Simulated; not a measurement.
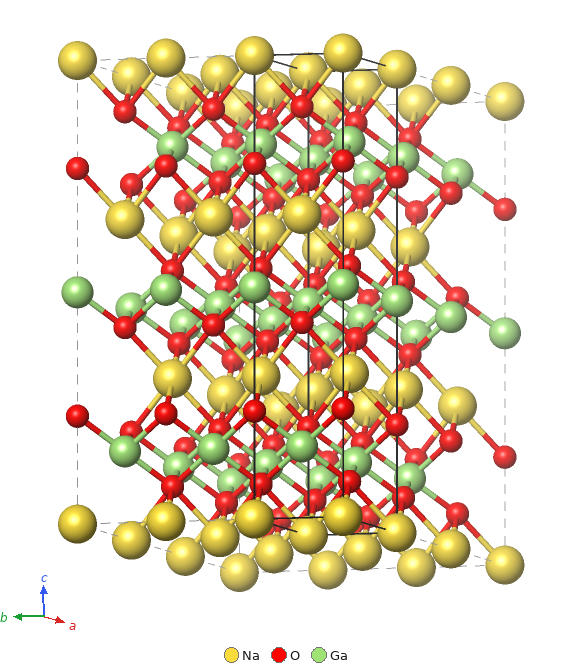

Drawn in the ball-and-stick manner and seen from a general direction. The solid frame is a single drawn cell (a repeat of the simulation cell) within a 3×3×1 block.

NaGaO$_{2}$, a = 2.98 Å, b = 2.99 Å, c = 15.95 Å, α = 90.00°, β = 90.00°, γ = 120.32°.

Calculation details: DFT, r2SCAN, plane waves, PAW; E_cut = 500 eV, k-points about 0.25 Å⁻¹ apart, no spin polarisation.

Does the calculation give a band gap?

An insulator at this level, with a gap of 4.03 eV, indirect; the smallest direct gap is 4.20 eV.

What pressure does the calculation give for this cell?

The computed pressure is 0.0 GPa, close to zero. The stress isn't hydrostatic: its largest component is 0.7 GPa in size.

The cell started as a structure type filled with these elements by a generator (whether the compound takes this form wasn't checked). The cell was then strained or its atoms displaced on purpose. It was the input of a calculation with the program.

Time and hardware: the r2SCAN single point behind this (4 atoms in its input) took 17 s of wall time on 4 threads (processor not recorded). The command was `dft run input.yaml --threads 4 --pin off --max-ram 3686MiB --backend cpu --events-out ev --progress --plain --runs-dir out`. The program was a development build.
